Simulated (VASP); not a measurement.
```cif
data_structure
_symmetry_space_group_name_H-M 'P 1'
_symmetry_Int_Tables_number 1
_cell_length_a 4.3160
_cell_length_b 4.3160
_cell_length_c 25.2075
_cell_angle_alpha 90.000
_cell_angle_beta 90.000
_cell_angle_gamma 120.000
_cell_volume 406.65
loop_
_atom_site_label
_atom_site_type_symbol
_atom_site_fract_x
_atom_site_fract_y
_atom_site_fract_z
_atom_site_occupancy
Si1 Si 0.33333 0.33333 0.80938 1
Ni1 Ni 0.00000 0.00000 0.25786 1
Ni2 Ni 0.33333 0.66667 0.25786 1
Ni3 Ni 0.66667 0.33333 0.25786 1
Ni4 Ni 0.33333 0.33333 0.33857 1
Ni5 Ni 0.66667 0.00000 0.33857 1
Ni6 Ni 0.00000 0.66667 0.33857 1
Ni7 Ni 0.33333 0.99992 0.41915 1
Ni8 Ni 0.66675 0.66675 0.41915 1
Ni9 Ni 0.99992 0.33333 0.41915 1
Ni10 Ni 0.99986 0.99986 0.49996 1
Ni11 Ni 0.33333 0.66680 0.49996 1
Ni12 Ni 0.66680 0.33333 0.49996 1
Ni13 Ni 0.33333 0.33333 0.58008 1
Ni14 Ni 0.66667 0.00000 0.58068 1
Ni15 Ni 0.00000 0.66667 0.58068 1
Ni16 Ni 0.33333 0.00235 0.66088 1
Ni17 Ni 0.66432 0.66432 0.66088 1
Ni18 Ni 0.00235 0.33333 0.66088 1
Ni19 Ni 0.99672 0.99672 0.74259 1
Ni20 Ni 0.33333 0.66995 0.74259 1
Ni21 Ni 0.66995 0.33333 0.74259 1
```

Spin-polarised.

Computed with Kohn-Sham DFT of a periodic cell, PBE, VASP PAW PBE potentials, recommended in VASP 6.6.1.

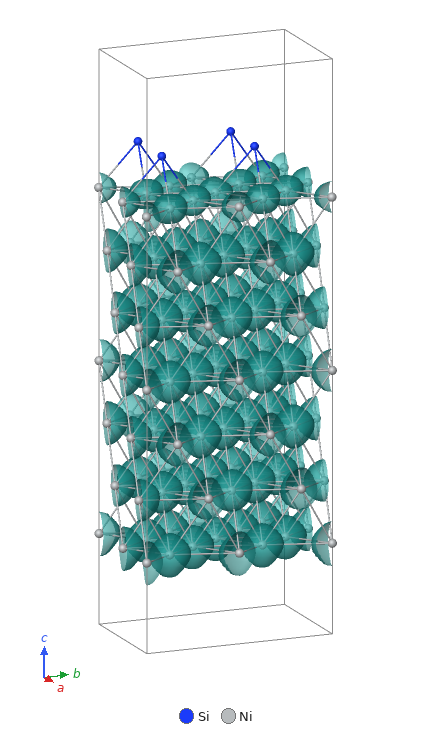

SiNi21 (slab). Isosurface of the spin density at +0.1 e/Å³ (teal), seen slightly off an axis. Sticks mark near contacts.

The density is the valence pseudo-density of a PAW calculation; it isn't the true density close to the nuclei.

Question: Where is the spin, and how is it ordered?

Answer: The largest spin moments sit on Ni: +0.7 μB (×18) in one cell of 22 atoms, with smaller moments on other sites: Ni (up to +0.24 μB): parallel main moments (a ferromagnetic arrangement) in this solution. The cell of the calculation (22 atoms) carries 12.2 μB of net spin moment.

Run time: the PBE single point behind this (22 atoms in its input) needed 41 min (wall time) on 8 MPI ranks of Intel Xeon Platinum 8375C (Ice Lake). The command was `mpirun -np 8 vasp_std > vasp.out`. The host was shared with other jobs, which can slow a run.
